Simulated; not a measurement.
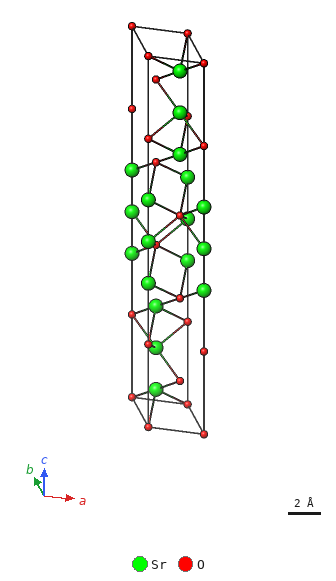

Normal modes of solid SrO (a generated structure), at the zone centre. Style: ball-and-stick. Shown: the conventional cell (3 times the calculation's cell), from a free direction. Lengths and directions refer to the drawn axes.

These are results of DFT PBE, scalar-relativistic, plane waves, PAW, not measurements.

Input
```yaml
crystal:
  lattice:
    - [1.8068827286, 1.0432042297, 9.3280357606]
    - [-1.8068827286, 1.0432042297, 9.3280357606]
    - [0.0, -2.0864084595, 9.3280357606]
  atoms:
    - { symbol: Sr, position: [0.5, 0.5, 0.5] }
    - { symbol: Sr, position: [0.6124063137, 0.6124063137, 0.6124063137] }
    - { symbol: Sr, position: [0.3875936863, 0.3875936863, 0.3875936863] }
    - { symbol: O, position: [0.0, 0.0, 0.0] }
    - { symbol: O, position: [0.7770653443, 0.7770653443, 0.7770653443] }
    - { symbol: O, position: [0.2229346557, 0.2229346557, 0.2229346557] }
basis:
  ecutwfc: 420
kpoints:
  mp_grid: { grid: [6, 6, 6] }
hamiltonian:
  xc: pbe
scf:
  occupations: { method: fixed }
output:
  eigenvalues: true
phonons:
  method: dfpt
  dielectric: true
  rigid_motions: translations
  eigenvectors: true
```

Run as
```bash
dft run input.yaml --threads 1 --pin off --max-ram 2560MiB --backend cpu --events-out ev --progress --plain --runs-dir out
```

Frequencies are those without the non-analytic (LO–TO) term.

Question: Give the spectrum at this point.

Answer: The calculation's cell holds 6 atoms, so there are 15 optical modes, in 10 levels. The optical modes span 3E_u + 2E_g + 3A₂u + 2A₁g. No level is unstable.

```json
{"level": "1", "symmetry": "E_u", "frequency (cm⁻¹)": "24", "activity": "infrared-active"}
{"level": "2", "symmetry": "E_g", "frequency (cm⁻¹)": "75", "activity": "Raman-active"}
{"level": "3", "symmetry": "E_u", "frequency (cm⁻¹)": "183", "activity": "infrared-active"}
{"level": "4", "symmetry": "A₂u", "frequency (cm⁻¹)": "184", "activity": "infrared-active"}
{"level": "5", "symmetry": "A₁g", "frequency (cm⁻¹)": "196", "activity": "Raman-active"}
{"level": "6", "symmetry": "A₂u", "frequency (cm⁻¹)": "202", "activity": "infrared-active"}
{"level": "7", "symmetry": "E_g", "frequency (cm⁻¹)": "225", "activity": "Raman-active"}
{"level": "8", "symmetry": "E_u", "frequency (cm⁻¹)": "240", "activity": "infrared-active"}
{"level": "9", "symmetry": "A₁g", "frequency (cm⁻¹)": "420", "activity": "Raman-active"}
{"level": "10", "symmetry": "A₂u", "frequency (cm⁻¹)": "432", "activity": "infrared-active"}
```

The displacement patterns (one member of each degenerate set), 6 of the levels:

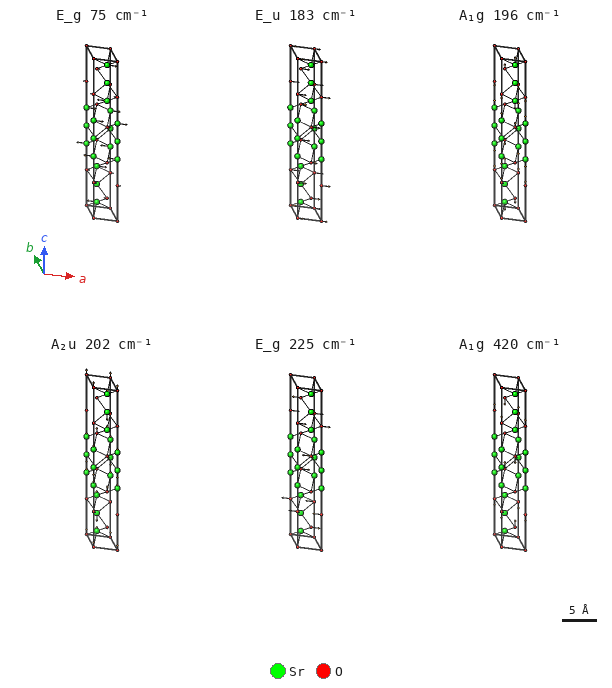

Run time: the PBE phonon run behind this took 15 min (wall time) on one thread of Arm Neoverse V1, with a peak memory of 1.4 GiB. The host was shared, and the program was a development build.
